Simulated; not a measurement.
# A defect in a wire: V wire along [100], 3 atoms a period, Co in place of one V

Aim: how much does this defect scatter, and at which energies?

Program: an electronic-structure code. Level of theory: DFT PBE, plane waves, PAW; relaxation of a wire's period, in the first sound run; inputs show where later runs differ. Results are calculated unless marked as measured.

### 1. Set-up

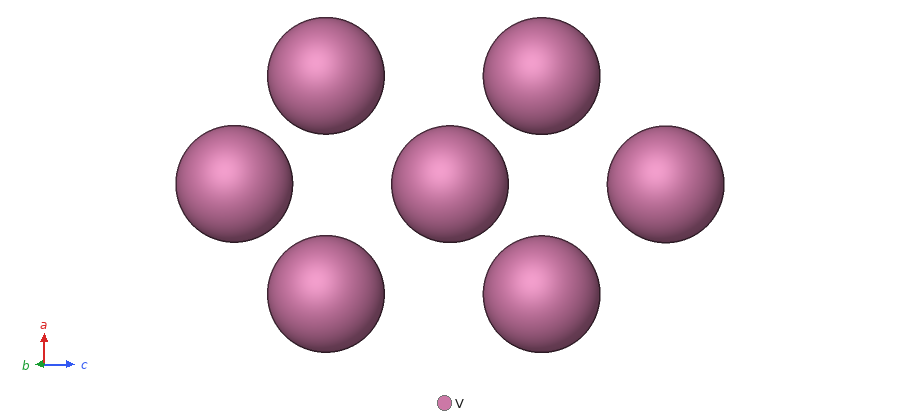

The starting structure, seen from the side, with the c axis across the page (vanadium pink). 1×1×2 cells are drawn. Some periodic images of atoms are drawn too.

The cell holds 3 atoms: 3 V. Cell: a = 9.790 Å, b = 8.295 Å, c = 2.990 Å, α = 90.0°, β = 90.0°, γ = 90.0°. Vacuum lies along a and b. The structure's axis is c.

### 2. Relaxation of atoms and period

Band widths follow the bond lengths, so the wire is relaxed first. The atoms and the third cell vector are free; the box across stays fixed as vacuum. Moments are seeded so that a magnetic state can form if it lies lower. A Fermi-Dirac smearing is set since the result may be a metal. The pressure printed is a third of the stress's trace over the whole box, vacuum included; only the stress along the axis is relaxed.

File input.yaml:

```yaml
crystal:
  lattice:
    - [9.79, 0.0, 0.0]
    - [0.0, 8.295, 0.0]
    - [0.0, 0.0, 2.99]
  atoms:
    - { symbol: V, position: [0.5, 0.409885473, 0.0], spin: 2.4 }
    - { symbol: V, position: [0.347293156, 0.590114527, 0.5], spin: 2.4 }
    - { symbol: V, position: [0.652706844, 0.590114527, 0.5], spin: 2.4 }
magnetization:
  spin_polarized: true
kpoints:
  mp_grid: { grid: [1, 1, 27] }
scf:
  occupations: { method: fermi_dirac, width: 0.05 }
hamiltonian:
  xc: pbe
relax:
  cell: { fix: [a, b, alpha, beta, gamma] }
  max_steps: 60
```

On the command line:

```sh
$ dft run input.yaml --threads 8 --pin off --max-ram 16384MiB --backend cpu --events-out ev --progress --plain --runs-dir out
```

Numbers of over 12 decimals in the logs are rounded to 6 here.

Log:

```text
Engine: dft, aarch64-unknown-linux-gnu
Pseudopotentials: kind: paw
Pseudopotential: V, paw, valence charge 13, recommended cutoff 420 eV (normal), V.paw
Functional definition: PBE
  parameter kappa = 0.804
  parameter beta = 0.066725
  exchange = pbe_x(kappa = kappa, mu = beta*pi^2/3)
  correlation = pbe_c(beta = beta)
Crystal: 3 atoms, lattice volume = 242.812 Å³
Basis set: ecut = 420 eV, 4679 PW (Γ), exchange–correlation on 144×120×40 points (8 copies of the dense FFT grid, shifted against one another)
Bands: 28, of which v1, the nominal top of the filled ones, is band 20 counted from 1 (19 counted from 0)
Symmetry: 4 space group operations
Space group: Pmm2 (ITA 25), of the structure as read, at distance tolerance 6.2e-5 Å
Magnetic group: BNS 25.57 (UNI 155), of the structure as read, at distance tolerance 6.2e-5 Å
k-points: 14 of 27
Non-local potential: V, projectors of the file, l = 0: 3, l = 1: 2, l = 2: 3, l = 3: 1
PAW form: soft (Blöchl's): semilocal exchange-correlation on the pseudo side does not see the compensation charge
PAW one-centre angular grid: V, 590 points (default); XC on 64 Gauss nodes
Initial density: superposition of atomic densities (neutral atoms: chi_scale 0, normalization atom)
Starting moments: Σ|m| = 7.2 μB on 3 of 3 sites
Initial wavefunctions: pseudopotential atomic-orbital guess
Functional: x = pbe(κ = 0.804, μ = 0.219515), c = pbe(β = 0.066725)
SCF iter   1: F=—  HF=-8729.164033 eV  |F-HF|=—  |Δ(HF+E_count)|=         —  Δρ=2.67e-2 (↑1.73e-2 ↓2.67e-2)  dr2=1.39e1  dr2_m=4.74e-1  M=6.109 μB ∫|m|=6.117 μB  β_m=0.30  ethr=3.10e-3  ⟨swp⟩=7.1  Hψ=3329  notcnv=0
Mixer restart at iter 1: flushing history
preconditioner: auto → LDOS  [metal: Δε(μ)=0.005 eV  Ē_g=3.252 eV  σ=0.050 eV  W_gap=0.03  n_scr=26 (ndim 8)  ℏωp=9.2 eV  f_vac=0.537  D(μ)=7.46/eV (n_scr^D=50)]
spin=Collinear: LDOS preconditioning applied to the charge; magnetization (m = ρ↑ − ρ↓) channel mixes plain (no charge-response kernel on spin).
SCF iter   2: F=—  HF=-8728.171455 eV  |F-HF|=—  |Δ(HF+E_count)|=   9.93e-1  Δρ=1.75e-2 (↑1.17e-2 ↓1.75e-2)  dr2=3.38e0  dr2_m=3.04e-1  M=6.259 μB ∫|m|=6.268 μB  β_m=0.45  ethr=3.10e-3  ⟨swp⟩=2.9  Hψ=1496  notcnv=0  defer=30
SCF iter   3: F=—  HF=-8728.657109 eV  |F-HF|=—  |Δ(HF+E_count)|=   4.86e-1  Δρ=1.08e-2 (↑1.08e-2 ↓6.46e-3)  dr2=1.71e-1  dr2_m=1.41e-1  M=6.528 μB ∫|m|=6.537 μB  β_m=0.61  ethr=3.10e-3  ⟨swp⟩=3.0  Hψ=1582  notcnv=0  defer=30
SCF iter   4: F=—  HF=-8730.005210 eV  |F-HF|=—  |Δ(HF+E_count)|=         —  Δρ=3.58e-2 (↑3.58e-2 ↓3.42e-2)  dr2=9.32e-2  dr2_m=2.69e0  M=4.440 μB ∫|m|=5.323 μB  β_m=1.00  ethr=4.39e-4  ⟨swp⟩=2.9  Hψ=1418  notcnv=0  defer=15  κ⁻¹=4.6e-3(r=2)
SCF iter   5: F=—  HF=-8729.700022 eV  |F-HF|=—  |Δ(HF+E_count)|=   3.05e-1  Δρ=2.01e-2 (↑1.41e-2 ↓2.01e-2)  dr2=2.20e-1  dr2_m=6.31e-1  M=4.023 μB ∫|m|=6.789 μB  β_m=0.61  ethr=1.28e-4  ⟨swp⟩=4.2  Hψ=2084  notcnv=0  defer=15
SCF iter   6: F=—  HF=-8729.723593 eV  |F-HF|=—  |Δ(HF+E_count)|=   2.36e-2  Δρ=1.05e-2 (↑9.23e-3 ↓1.05e-2)  dr2=4.29e-2  dr2_m=2.11e-1  M=3.929 μB ∫|m|=7.269 μB  β_m=0.81  ethr=1.28e-4  ⟨swp⟩=3.6  Hψ=1887  notcnv=0  defer=12
SCF iter   7: F=—  HF=-8729.761782 eV  |F-HF|=—  |Δ(HF+E_count)|=   3.82e-2  Δρ=4.20e-3 (↑2.41e-3 ↓4.20e-3)  dr2=4.41e-2  dr2_m=1.49e-2  M=3.735 μB ∫|m|=7.912 μB  β_m=0.74  ethr=1.10e-4  ⟨swp⟩=4.6  Hψ=1849  notcnv=0  defer=12
SCF iter   8: F=—  HF=-8729.753164 eV  |F-HF|=—  |Δ(HF+E_count)|=   8.62e-3  Δρ=1.54e-3 (↑1.18e-3 ↓1.54e-3)  dr2=3.38e-3  dr2_m=3.38e-3  M=3.669 μB ∫|m|=7.943 μB  β_m=0.78  ethr=1.10e-4  ⟨swp⟩=3.2  Hψ=1644  notcnv=0  defer=14
SCF iter   9: F=—  HF=-8729.755019 eV  |F-HF|=—  |Δ(HF+E_count)|=   1.85e-3  Δρ=3.97e-4 (↑3.47e-4 ↓3.97e-4)  dr2=4.91e-4  dr2_m=2.55e-4  M=3.655 μB ∫|m|=7.907 μB  β_m=0.89  ethr=8.67e-6  ⟨swp⟩=2.1  Hψ=1377  notcnv=0  defer=16
SCF iter  10: F=—  HF=-8729.755748 eV  |F-HF|=—  |Δ(HF+E_count)|=   7.29e-4  Δρ=1.59e-4 (↑1.48e-4 ↓1.59e-4)  dr2=1.02e-4  dr2_m=2.88e-5  M=3.633 μB ∫|m|=7.927 μB  β_m=0.86  ethr=1.26e-6  ⟨swp⟩=2.1  Hψ=1342  notcnv=0  defer=16
SCF iter  11: F=—  HF=-8729.755779 eV  |F-HF|=—  |Δ(HF+E_count)|=   3.11e-5  Δρ=8.28e-5 (↑6.36e-5 ↓8.28e-5)  dr2=1.56e-5  dr2_m=9.34e-6  M=3.629 μB ∫|m|=7.931 μB  β_m=0.93  ethr=2.61e-7  ⟨swp⟩=2.3  Hψ=1251  notcnv=0  defer=16
SCF iter  12: F=—  HF=-8729.755781 eV  |F-HF|=—  |Δ(HF+E_count)|=   1.95e-6  Δρ=4.37e-5 (↑2.86e-5 ↓4.37e-5)  dr2=7.58e-6  dr2_m=1.94e-6  M=3.629 μB ∫|m|=7.926 μB  β_m=0.85  ethr=3.99e-8  ⟨swp⟩=2.7  Hψ=1453  notcnv=0  defer=16
SCF iter  13: F=—  HF=-8729.755782 eV  |F-HF|=—  |Δ(HF+E_count)|=   1.11e-6  Δρ=1.72e-5 (↑1.58e-5 ↓1.72e-5)  dr2=7.40e-7  dr2_m=4.82e-7  M=3.629 μB ∫|m|=7.927 μB  β_m=0.86  ethr=1.94e-8  ⟨swp⟩=2.0  Hψ=999  notcnv=0  defer=16
SCF iter  14: F=—  HF=-8729.755782 eV  |F-HF|=—  |Δ(HF+E_count)|=   3.29e-7  Δρ=4.99e-6 (↑4.64e-6 ↓4.99e-6)  dr2=1.38e-7  dr2_m=3.51e-8  M=3.629 μB ∫|m|=7.928 μB  β_m=0.91  ethr=1.90e-9  ⟨swp⟩=2.2  Hψ=1245  notcnv=0  defer=16
SCF iter  15: F=—  HF=-8729.755782 eV  |F-HF|=—  |Δ(HF+E_count)|=   3.14e-8  Δρ=2.13e-6 (↑2.13e-6 ↓1.83e-6)  dr2=1.66e-8  dr2_m=5.13e-9  M=3.629 μB ∫|m|=7.928 μB  β_m=0.95  ethr=3.55e-10  ⟨swp⟩=2.2  Hψ=1165  notcnv=0  defer=16
SCF iter  16: F=-8729.755782 eV  HF=-8729.755782 eV  |F-HF|=4.22e-9  |Δ(HF+E_count)|=   9.36e-9  Δρ=9.93e-7 (↑5.84e-7 ↓9.93e-7)  dr2=5.42e-9  dr2_m=4.20e-10  M=3.629 μB ∫|m|=7.928 μB  ethr=4.26e-11  ⟨swp⟩=2.0  Hψ=2556  notcnv=0
SCF 1 converged in 16 iterations: F = -8729.755782 eV  dr2 = 5.42e-9
  greatest PAW one-centre occupation: 1.000 electrons in one spin orbital (limit 2), on the V atom at site 0 (counted from 0), in its partial waves of l = 0
relax step   1: F+E_penalty+E_count = -8729.75578236 eV  Δ(F+E_penalty+E_count) = +0.000e0 eV  max|allowed force component| = 1.467e0 eV/Å  Δτ_max = 0.0000 Å  P = -2.733 GPa  Ω = 242.812 Å³  fix = [a, b, alpha, beta, gamma]  reactions: a -2.792, b -1.202 GPa  (16 SCF iters, dr2 threshold 1.00e-7 eV, accepted)
Crystal: 3 atoms, lattice volume = 236.129 Å³
Basis set: ecut = 420 eV, 4571 PW (Γ), exchange–correlation on 144×120×40 points (8 copies of the dense FFT grid, shifted against one another)
Initial density: handed on by an earlier stage of this run
Starting moments: Σ|m| = 7.2 μB on 3 of 3 sites; this step starts from the density that it was given
Initial wavefunctions: those handed on with the density
iter 1 solved again at ethr=1.92e-3 eV; its pass at ethr=3.10e-3 eV (dr2=7.50e-1 eV) is discarded
[...]
relax step   4: F+E_penalty+E_count = -8730.63102843 eV  Δ(F+E_penalty+E_count) = -1.823e-1 eV  max|allowed force component| = 1.366e0 eV/Å  Δτ_max = 0.1950 Å  P = +2.260 GPa  Ω = 215.914 Å³  energy of the carried Pulay correction = +1.827e-3 eV  fix = [a, b, alpha, beta, gamma]  reactions: a +2.024, b +1.124 GPa  (17 SCF iters, dr2 threshold 3.00e-7 eV, accepted)
[...]
relax step   5: F+E_penalty+E_count = -8730.76758533 eV  Δ(F+E_penalty+E_count) = -1.366e-1 eV  max|allowed force component| = 6.564e-1 eV/Å  Δτ_max = 0.0638 Å  P = -0.365 GPa  Ω = 223.198 Å³  energy of the carried Pulay correction = +1.311e-3 eV  fix = [a, b, alpha, beta, gamma]  reactions: a -0.918, b -0.789 GPa  (18 SCF iters, dr2 threshold 3.00e-7 eV, accepted)
[...]
relax step   6: F+E_penalty+E_count = -8730.79587461 eV  Δ(F+E_penalty+E_count) = -2.829e-2 eV  max|allowed force component| = 2.633e-1 eV/Å  Δτ_max = 0.0442 Å  P = -0.012 GPa  Ω = 231.688 Å³  energy of the carried Pulay correction = +7.303e-4 eV  fix = [a, b, alpha, beta, gamma]  reactions: a +0.272, b +0.207 GPa  (17 SCF iters, dr2 threshold 3.00e-7 eV, accepted)
[...]
relax step   7: F+E_penalty+E_count = -8730.80624844 eV  Δ(F+E_penalty+E_count) = -1.037e-2 eV  max|allowed force component| = 3.282e-2 eV/Å  Δτ_max = 0.0149 Å  P = -0.069 GPa  Ω = 228.389 Å³  energy of the carried Pulay correction = +9.535e-4 eV  fix = [a, b, alpha, beta, gamma]  reactions: a -0.053, b -0.094 GPa  (15 SCF iters, dr2 threshold 3.00e-7 eV, accepted)
[...]
relax step   8: F+E_penalty+E_count = -8730.80633611 eV  Δ(F+E_penalty+E_count) = -8.768e-5 eV  max|allowed force component| = 6.783e-3 eV/Å  Δτ_max = 0.0009 Å  P = -0.028 GPa  Ω = 228.179 Å³  energy of the carried Pulay correction = +9.679e-4 eV  fix = [a, b, alpha, beta, gamma]  reactions: a -0.024, b -0.058 GPa  (9 SCF iters, dr2 threshold 6.73e-8 eV, accepted)
Initial wavefunctions: pseudopotential atomic-orbital guess (no wavefunctions were taken with the density)
iter 1 solved again at ethr=1.09e-6 eV; its pass at ethr=3.10e-3 eV (dr2=4.26e-4 eV) is discarded
SCF iter   1: F=—  HF=-8730.805012 eV  |F-HF|=—  |Δ(HF+E_count)|=         —  Δρ=3.89e-5 (↑3.89e-5 ↓3.89e-5)  dr2=8.45e-6  dr2_m=2.88e-11  M=-0.000 μB ∫|m|=0.000 μB  β_m=0.65  ethr=1.09e-6  ⟨swp⟩=3.8  Hψ=5438  notcnv=0
preconditioner: auto → LDOS  [metal: Δε(μ)=0.010 eV  Ē_g=2.890 eV  σ=0.050 eV  W_gap=0.05  n_scr=10 (ndim 8)  ℏωp=9.5 eV  f_vac=0.621  D(μ)=4.14/eV (n_scr^D=20)]
spin=Collinear: LDOS preconditioning applied to the charge; magnetization (m = ρ↑ − ρ↓) channel mixes plain (no charge-response kernel on spin).
SCF iter   2: F=—  HF=-8730.805064 eV  |F-HF|=—  |Δ(HF+E_count)|=   5.18e-5  Δρ=1.81e-5 (↑1.81e-5 ↓1.81e-5)  dr2=2.09e-6  dr2_m=1.92e-11  M=-0.000 μB ∫|m|=0.000 μB  β_m=0.58  ethr=2.17e-8  ⟨swp⟩=2.4  Hψ=1222  notcnv=0
SCF iter   3: F=—  HF=-8730.805065 eV  |F-HF|=—  |Δ(HF+E_count)|=   8.26e-7  Δρ=6.13e-6 (↑6.12e-6 ↓6.13e-6)  dr2=3.54e-7  dr2_m=1.18e-11  M=-0.000 μB ∫|m|=0.000 μB  β_m=0.57  ethr=5.35e-9  ⟨swp⟩=2.0  Hψ=970  notcnv=0
SCF iter   4: F=—  HF=-8730.805065 eV  |F-HF|=—  |Δ(HF+E_count)|=   4.27e-7  Δρ=3.73e-6 (↑3.72e-6 ↓3.73e-6)  dr2=1.10e-7  dr2_m=7.99e-12  M=-0.000 μB ∫|m|=0.000 μB  β_m=0.74  ethr=9.08e-10  ⟨swp⟩=2.0  Hψ=988  notcnv=0
SCF iter   5: F=—  HF=-8730.805065 eV  |F-HF|=—  |Δ(HF+E_count)|=   1.45e-7  Δρ=7.75e-7 (↑7.75e-7 ↓7.66e-7)  dr2=1.01e-8  dr2_m=3.21e-12  M=-0.000 μB ∫|m|=0.000 μB  β_m=0.77  ethr=2.82e-10  ⟨swp⟩=2.0  Hψ=1004  notcnv=0
SCF iter   6: F=—  HF=-8730.805065 eV  |F-HF|=—  |Δ(HF+E_count)|=   5.85e-9  Δρ=4.81e-7 (↑4.52e-7 ↓4.81e-7)  dr2=1.85e-9  dr2_m=1.60e-12  M=-0.000 μB ∫|m|=0.000 μB  β_m=0.69  ethr=2.59e-11  ⟨swp⟩=2.9  Hψ=1537  notcnv=0
SCF iter   7: F=—  HF=-8730.805065 eV  |F-HF|=—  |Δ(HF+E_count)|=   4.90e-9  Δρ=1.47e-7 (↑1.45e-7 ↓1.47e-7)  dr2=1.92e-10  dr2_m=1.19e-12  M=-0.000 μB ∫|m|=0.000 μB  β_m=0.85  ethr=4.73e-12  ⟨swp⟩=2.0  Hψ=1008  notcnv=0
SCF iter   8: F=—  HF=-8730.805065 eV  |F-HF|=—  |Δ(HF+E_count)|=  4.00e-10  Δρ=3.96e-8 (↑3.96e-8 ↓3.56e-8)  dr2=1.33e-11  dr2_m=4.56e-13  M=-0.000 μB ∫|m|=0.000 μB  β_m=0.88  ethr=1.00e-12  ⟨swp⟩=2.0  Hψ=995  notcnv=0
SCF iter   9: F=-8730.805065 eV  HF=-8730.805065 eV  |F-HF|=9.09e-12  |Δ(HF+E_count)|=  2.18e-11  Δρ=2.34e-8 (↑1.72e-8 ↓2.34e-8)  dr2=4.76e-12  dr2_m=1.17e-13  M=-0.000 μB ∫|m|=0.000 μB  ethr=1.00e-12  ⟨swp⟩=4.9  Hψ=3010  notcnv=0
the starting moments were not kept: the SCF closed with an absolute magnetisation of 5.6e-5 μB, where they sum to 7.2 μB in size (3 sites). That is at most 0.1 of that sum.
SCF 9 converged in 9 iterations: F = -8730.805065 eV  dr2 = 4.76e-12
relax step   9: F+E_penalty+E_count = -8730.80506547 eV  Δ(F+E_penalty+E_count) = +1.271e-3 eV  max|allowed force component| = 5.977e-3 eV/Å  Δτ_max = 0.0000 Å  P = -0.025 GPa  Ω = 228.179 Å³  fix = [a, b, alpha, beta, gamma]  reactions: a -0.021, b -0.052 GPa  stress off target by 4.72e-4 GPa on what of the cell is left free  SCF on the basis re-selected at this cell (its energy is not comparable with the rows above)  (9 SCF iters)
basis re-selected at this cell: Δ(F+E_penalty+E_count) = +1.271e-3 eV, ΔP = +0.004 GPa vs the last step (what re-selecting the basis moved, of the pressure what is left beyond the Pulay correction that the steps carried, after the strain that the cell walked since its last selection, with what the two solves' SCF thresholds leave and, on support functions, any second-order correction that the steps lacked; it is no m [...]
SCF converged after 9 iterations
Magnetization: -0.0001 μB (19.5000 up, 19.5000 down)
Absolute magnetization: 0.0001 μB (∫|ρ↑−ρ↓|, with the PAW one-centre terms)
Spin contamination: 0.0000 ħ² per cell (⟨S²⟩ above its minimum at these occupations)
Per-site moments (μB) at R_I (Å): [(-1.2772611679869131e-6, 0.972995), (-6.007852373227908e-6, 0.863295), (-6.007852373381132e-6, 0.863295)]
Free energy (F): -8730.805065 eV
Harris-Foulkes:  -8730.805065 eV  (|F-HF|=9.09e-12)
Internal energy: -8730.772308 eV  (E = F + TS)
E sigma→0 (E₀):  -8730.788687 eV
Entropy (-TS):   -0.032757 eV (-10.919 meV/atom)
Fermi energy:    0.200547 eV
--- Per-component energies (eV) ---
  E_band       = -1072.819571
  E_kinetic    = 1007.234655
  E_local      = -12601.114455  (includes V_loc(G=0)·N_el)
  E_nonlocal   = -122.797564
  E_hartree    = 5868.507097
  E_xc         = -384.668457
  E_vxc        = -486.985396  (∫ρ·V_xc dr)
  E_paw        = -3346.062623  (= ΣΔE_a)
  E_vpaw       = -606.171874  (= ΣTr[D̂ρ^β])
  E_aug_tail   = 0.000790  (compensation charges beyond the density's cutoff)
  E_ewald      = 848.128249
  E_smearing   = -0.032757  (= −TS)
  E_closure    = 0.000000  (closes the sum)
  Σ components = -8730.805065   (vs F -8730.805065, Δ=0.00e0)
--- Forces (eV/Å), atoms counted from 1 ---
  atom   1  V      0.00000000     0.00007177     0.00000000
  atom   2  V      0.00597720    -0.00003306     0.00000000
  atom   3  V     -0.00597720    -0.00003306     0.00000000
  max |Σ_I F_I| component: 5.65e-6 eV/Å
--- Stress (GPa, compression-positive) ---
       -0.020799       0.000000       0.000000
        0.000000      -0.052379       0.000000
        0.000000       0.000000      -0.000472
  P = ⅓ Tr σ = -0.0246 GPa (-0.246 kbar)
--- Relaxed structure (8 steps of the walk, 8 accepted, 1 SCFs on fresh bases) ---
  F+E_penalty+E_count = -8730.80506547 eV   max|allowed force component| = 5.977e-3 eV/Å   (the final SCF, on the basis selected at the relaxed cell)
  cell:  # Å, volume = 228.1787 Å³
    - [9.79, 0.0, 0.0]
    - [0.0, 8.295, 0.0]
    - [0.0, 0.0, 2.809804]
  atoms:
    - { symbol: V, position: [0.5, 0.403087, 0.0] }
    - { symbol: V, position: [0.393114, 0.593514, 0.500000] }
    - { symbol: V, position: [0.606886, 0.593514, 0.500000] }
```

The job ended after 35 s (8 threads of Arm Neoverse V2, shared host; peak memory 0.72 GiB; 4.3 min of CPU time).

Relaxation path:

| step | energy less that of the first step (eV) | largest force component (eV/Å) | pressure (GPa) | volume (Å³) |
| --- | --- | --- | --- | --- |
| 1 | 0.0000 | 1.4673 | -2.73 | 242.81 |
| 2 | -0.5946 | 0.6366 | -1.47 | 236.13 |
| 3 | -0.6929 | 1.1608 | 0.27 | 224.30 |
| 4 | -0.8752 | 1.3657 | 2.26 | 215.91 |
| 5 | -1.0118 | 0.6564 | -0.36 | 223.20 |
| 6 | -1.0401 | 0.2633 | -0.01 | 231.69 |
| 7 | -1.0505 | 0.0328 | -0.07 | 228.39 |
| 8 | -1.0506 | 0.0068 | -0.03 | 228.18 |
| 9* | -1.0493 | 0.0060 | -0.02 | 228.18 |

Relaxation steps marked * repeat the geometry before them on a plane-wave basis chosen anew for their cell, so energy and pressure can jump there.

Forces are held to the 4 operations that the run works with; a distortion that breaks them can't arise in this run.

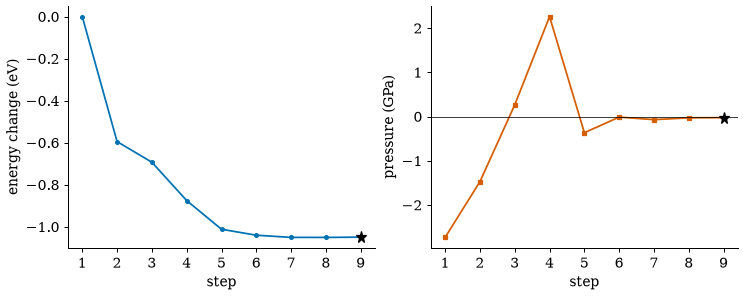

Energy and pressure along the relaxation. Stars mark steps on a basis chosen anew.

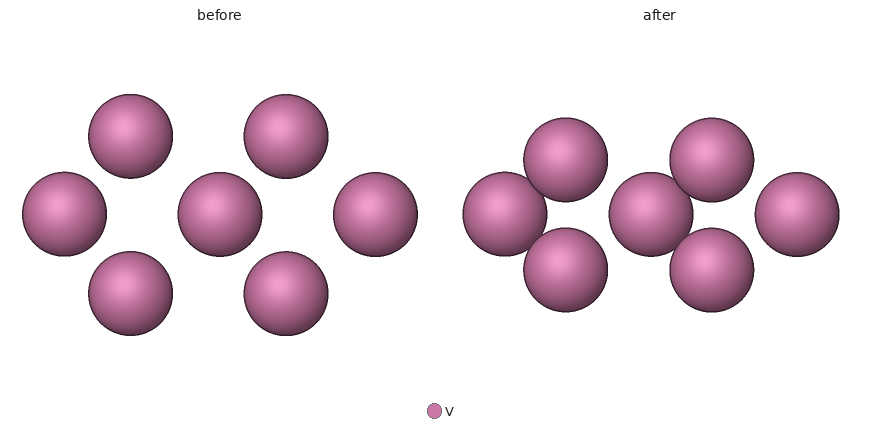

Before and after, at one scale.

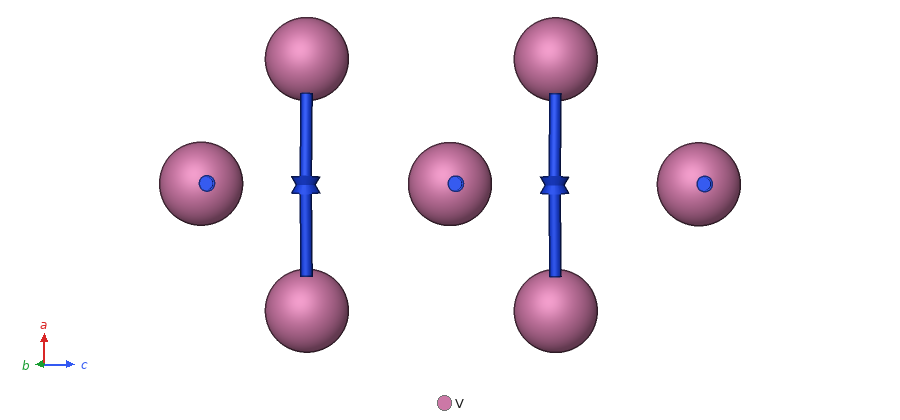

Displacements in the relaxation, exaggerated, measured against the changing cell; the longest in the cell stands for 0.45 Å. 1×1×2 cells are drawn. Some periodic images of atoms are drawn too.

```
cell as run  before  after  change
      c (Å)   2.990  2.810  -6.0 %
```

The atoms that moved most (Å, along periodic axes as changes of fractional coordinates times the final cell, across vacuum about the mean position):

| atom | dx | dy | dz | length |
| --- | --- | --- | --- | --- |
| V2 | 0.449 | 0.028 | 0.000 | 0.449 |
| V3 | -0.449 | 0.028 | 0.000 | 0.449 |
| V1 | 0.000 | -0.056 | 0.000 | 0.056 |

Final coordinates:

```cif
data_structure
_symmetry_space_group_name_H-M 'P 1'
_symmetry_Int_Tables_number 1
_cell_length_a 9.7900
_cell_length_b 8.2950
_cell_length_c 2.8098
_cell_angle_alpha 90.000
_cell_angle_beta 90.000
_cell_angle_gamma 90.000
_cell_volume 228.18
loop_
_atom_site_label
_atom_site_type_symbol
_atom_site_fract_x
_atom_site_fract_y
_atom_site_fract_z
_atom_site_occupancy
V1 V 0.50000 0.40309 0.00000 1
V2 V 0.39311 0.59351 0.50000 1
V3 V 0.60689 0.59351 0.50000 1
```

This step gave:

```
energy at zero smearing    : -8730.7887 eV
cell length along the wire : 2.810 Å
```

The cell's length comes to 2.810 Å with no moment.

(Part 1 of 4 ends here.)

[Logs are printed without paths, hosts, clocks, repeated set-up lines and the standing remarks that a program may print on its own settings, such as how far it seeks lower states.]

[Hosts, paths, dates, database ids (printed as entryN), source tags and the programs' standing remarks are cut or masked in the printed files.]
